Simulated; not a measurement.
# SnGe: one change and its effect

System: SnGe (F-43m, 2 atoms in the cell).
Method of run A: DFT, r2SCAN, plane waves, PAW, no spin polarisation.

The structure was built on a prototype by a generator. The geometry comes from this level: r2SCAN. Text and figures count atoms from 1; the logs count them from 0 in places.

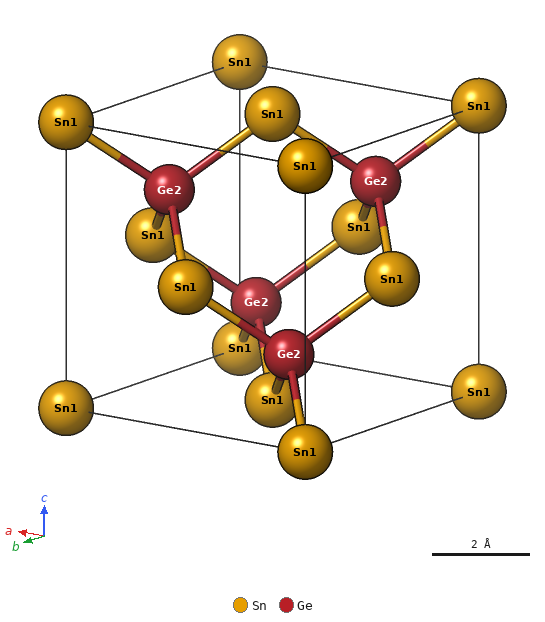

**Figure 1.** The structure as given in the input (ball-and-stick view of the cell 4 times as large as that of the calculation, set on its symmetry axes, seen at an oblique angle; atoms are numbered from 1 in the order of the input). Near neighbours in the crystal (not all of them lie inside the picture): Sn has 4 Ge at 2.65 Å; Ge has 4 Sn at 2.65 Å.

**Input, run A**
```yaml
crystal:
  lattice:
    - [0.0, 3.0655891999, 3.0655891999]
    - [3.0655891999, 0.0, 3.0655891999]
    - [3.0655891999, 3.0655891999, 0.0]
  atoms:
    - { symbol: Sn, position: [0.0, 0.0, 0.0] }
    - { symbol: Ge, position: [0.25, 0.25, 0.25] }
kpoints:
  mp_grid: { grid: [8, 8, 8] }
  band_path:
    path:
      - [0.0, 0.0, 0.0]
      - [-0.5, -0.5, 0.0]
      - [-0.375, -0.375, 0.25]
      - [-0.375, 0.0, 0.375]
      - [0.0, 0.0, 0.5]
      - [-0.5, -0.25, 0.25]
    npoints: 1
hamiltonian:
  xc: r2scan
scf:
  occupations: { method: fermi_dirac, width: 0.02 }
  n_extra_bands: 4
output:
  forces: true
  stress: true
  eigenvalues: true
```

Command:
```bash
dft run input.yaml --threads 2 --pin off --max-ram 2211MiB --backend cpu --events-out ev --progress --plain --runs-dir out
```

Hardware: 2 threads of an Arm (aarch64) CPU, shared host.

**Output, shortened to warnings, some set-up lines, iterations and results (run A)**
```
Basis set: ecut = 500 eV, 1459 PW (Γ), exchange–correlation on 128×128×128 points (64 copies of the dense FFT grid, shifted against one another)
Symmetry: 24 space group operations
k-points: 29 of 512 (time reversal used)
Initial density: superposition of atomic densities (neutral atoms: chi_scale 0, normalization atom), corrected by the library's trained network
[...]
SCF iter   1: F=—  HF=-10341.471364 eV  |F-HF|=—  |Δ(HF+E_count)|=         —  Δρ=5.54e-3  dr2=9.55e-3  dr2_τ=4.36e-3  ethr=1.77e-3  ⟨swp⟩=6.2  Hψ=2653  notcnv=0
SCF iter   2: F=—  HF=-10341.477297 eV  |F-HF|=—  |Δ(HF+E_count)|=   5.93e-3  Δρ=1.74e-3  dr2=9.16e-4  dr2_τ=2.40e-5  ethr=3.41e-5  ⟨swp⟩=2.8  Hψ=1313  notcnv=0
SCF iter   3: F=—  HF=-10341.477321 eV  |F-HF|=—  |Δ(HF+E_count)|=   2.38e-5  Δρ=9.69e-4  dr2=2.21e-4  dr2_τ=3.66e-6  ethr=3.27e-6  ⟨swp⟩=2.0  Hψ=943  notcnv=0
SCF iter   4: F=—  HF=-10341.477362 eV  |F-HF|=—  |Δ(HF+E_count)|=   4.14e-5  Δρ=2.90e-4  dr2=2.23e-5  dr2_τ=3.70e-7  ethr=7.88e-7  ⟨swp⟩=2.3  Hψ=707  notcnv=0
SCF iter   5: F=—  HF=-10341.477361 eV  |F-HF|=—  |Δ(HF+E_count)|=   1.18e-6  Δρ=3.66e-5  dr2=3.02e-7  dr2_τ=6.74e-9  ethr=7.98e-8  ⟨swp⟩=2.0  Hψ=733  notcnv=0
SCF iter   6: F=-10341.477361 eV  HF=-10341.477361 eV  |F-HF|=3.67e-9  |Δ(HF+E_count)|=   1.13e-7  Δρ=3.77e-6  dr2=3.38e-9  dr2_τ=1.42e-10  ethr=3.57e-10  ⟨swp⟩=6.4  Hψ=2439  …
SCF 1 converged in 6 iterations: F = -10341.477361 eV  dr2 = 3.38e-9
NSCF: frozen V_eff on 6 k-points
SCF converged after 6 iterations
Free energy (F): -10341.477361 eV
Harris-Foulkes:  -10341.477361 eV  (|F-HF|=3.67e-9)
Internal energy: -10341.477212 eV  (E = F + TS)
E sigma→0 (E₀):  -10341.477286 eV
Entropy (-TS):   -0.000150 eV (-0.075 meV/atom)
Fermi energy:    7.811018 eV
--- Per-component energies (eV) ---
  E_band       = -297.871299
  E_kinetic    = 297.476637
  E_local      = -3686.725374  (includes V_loc(G=0)·N_el)
  E_nonlocal   = 387.059830
  E_hartree    = 1778.711710
  E_xc         = -442.744972
  E_vxc        = -171.182264  (∫ρ·V_xc dr)
  E_paw        = -6195.230473  (= ΣΔE_a)
  E_vpaw       = -692.349542  (= ΣTr[D̂ρ^β])
  E_aug_tail   = 0.000012  (compensation charges beyond the density's cutoff)
  E_vtau       = 10.425340  (kinetic-family band-sum trace: ∫τ·v_τ [+ j·A + Jᵃ·Aᵃ] dr)
  E_ewald      = -2479.674134
  E_core_change = -0.350446  (= ΣΔE_core)
  E_smearing   = -0.000150  (= −TS)
  E_closure    = 0.000000  (closes the sum)
  Σ components = -10341.477361   (vs F -10341.477361, Δ=0.00e0)
--- Forces (eV/Å), atoms counted from 1 ---
  atom   1  Sn     0.00000000    -0.00000000    -0.00000000
  atom   2  Ge    -0.00000000     0.00000000     0.00000000
  max |Σ_I F_I| component: 4.63e-17 eV/Å
--- Stress (GPa, compression-positive) ---
       -0.060195       0.000000       0.000000
        0.000000      -0.060195       0.000000
       -0.000000       0.000000      -0.060195
  P = ⅓ Tr σ = -0.0602 GPa (-0.602 kbar)
```

Run B used a changed input.

**The two runs side by side**

| quantity | run A | run B |
| --- | --- | --- |
| outcome | converged | converged |
| free energy per atom (eV) | −5170.7387 | −5047.5736 |
| gap on the mesh (eV) | 0.00 | 0.00 |
| pressure (GPa) | −0.06 | −1.89 |
| largest force (eV/Å) | 0.000 | 0.000 |
| SCF iterations | 6 | 6 |
| irreducible k-points | 29 | 29 |
| plane waves at Γ | 1459 | 1139 |
| wall time (shared host) | 8.8 s | 3.5 s |

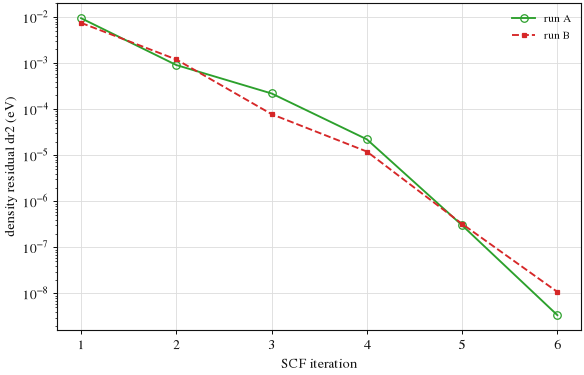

**Figure 2.** Convergence of the two runs: density residual dr2 against the SCF iteration. Run A takes 6 iterations in all, and run B takes 6.

What was changed in the input?

The change (lines with − go, lines with + come):
```diff
-  xc: r2scan
+  xc: lda
```

The total energies belong to different methods, so their difference says nothing on which is more stable or more accurate. The pressure goes from −0.06 to −1.89 GPa. The functional changes from r2SCAN to LDA. The number of SCF iterations is the same. The default cutoff goes from 500 to 420 eV with the change. The plane waves at Γ go from 1459 to 1139.

**Output, shortened to warnings, some set-up lines, iterations and results (run B)**
```
Basis set: ecut = 420 eV, 1139 PW (Γ)
Symmetry: 24 space group operations
k-points: 29 of 512 (time reversal used)
Initial density: superposition of atomic densities (neutral atoms: chi_scale 0, normalization atom), corrected by the library's trained network
[...]
SCF iter   1: F=—  HF=-10095.151388 eV  |F-HF|=—  |Δ(HF+E_count)|=         —  Δρ=5.55e-3  dr2=7.56e-3  ethr=1.77e-3  ⟨swp⟩=6.1  Hψ=2619  notcnv=0
SCF iter   2: F=—  HF=-10095.147360 eV  |F-HF|=—  |Δ(HF+E_count)|=   4.03e-3  Δρ=2.31e-3  dr2=1.21e-3  ethr=2.70e-5  ⟨swp⟩=2.0  Hψ=1128  notcnv=0
SCF iter   3: F=—  HF=-10095.147273 eV  |F-HF|=—  |Δ(HF+E_count)|=   8.62e-5  Δρ=3.65e-4  dr2=7.85e-5  ethr=4.34e-6  ⟨swp⟩=2.1  Hψ=702  notcnv=0
SCF iter   4: F=—  HF=-10095.147246 eV  |F-HF|=—  |Δ(HF+E_count)|=   2.75e-5  Δρ=1.43e-4  dr2=1.21e-5  ethr=2.80e-7  ⟨swp⟩=2.0  Hψ=927  notcnv=0
SCF iter   5: F=—  HF=-10095.147241 eV  |F-HF|=—  |Δ(HF+E_count)|=   4.83e-6  Δρ=2.98e-5  dr2=3.24e-7  ethr=4.32e-8  ⟨swp⟩=2.0  Hψ=925  notcnv=0
SCF iter   6: F=-10095.147241 eV  HF=-10095.147241 eV  |F-HF|=8.39e-9  |Δ(HF+E_count)|=   6.55e-8  Δρ=3.76e-6  dr2=1.08e-8  ethr=3.57e-10  ⟨swp⟩=6.0  Hψ=2494  notcnv=0
SCF 1 converged in 6 iterations: F = -10095.147241 eV  dr2 = 1.08e-8
NSCF: frozen V_eff on 6 k-points
SCF converged after 6 iterations
Free energy (F): -10095.147241 eV
Harris-Foulkes:  -10095.147241 eV  (|F-HF|=8.39e-9)
Internal energy: -10095.146954 eV  (E = F + TS)
E sigma→0 (E₀):  -10095.147098 eV
Entropy (-TS):   -0.000287 eV (-0.143 meV/atom)
Fermi energy:    7.464761 eV
--- Per-component energies (eV) ---
  E_band       = -288.563519
  E_kinetic    = 299.877259
  E_local      = -3695.419825  (includes V_loc(G=0)·N_el)
  E_nonlocal   = 393.201727
  E_hartree    = 1775.217237
  E_xc         = -453.405819
  E_vxc        = -162.815899  (∫ρ·V_xc dr)
  E_paw        = -5937.276907  (= ΣΔE_a)
  E_vpaw       = -673.840659  (= ΣTr[D̂ρ^β])
  E_aug_tail   = 0.000284  (compensation charges beyond the density's cutoff)
  E_ewald      = -2479.674134
  E_core_change = 2.333224  (= ΣΔE_core)
  E_smearing   = -0.000287  (= −TS)
  E_closure    = -0.000000  (closes the sum)
  Σ components = -10095.147241   (vs F -10095.147241, Δ=0.00e0)
--- Forces (eV/Å), atoms counted from 1 ---
  atom   1  Sn     0.00000000    -0.00000000    -0.00000000
  atom   2  Ge    -0.00000000    -0.00000000    -0.00000000
  max |Σ_I F_I| component: 4.63e-17 eV/Å
--- Stress (GPa, compression-positive) ---
       -1.889094      -0.000000      -0.000000
       -0.000000      -1.889094       0.000000
       -0.000000       0.000000      -1.889094
  P = ⅓ Tr σ = -1.8891 GPa (-18.891 kbar)
```
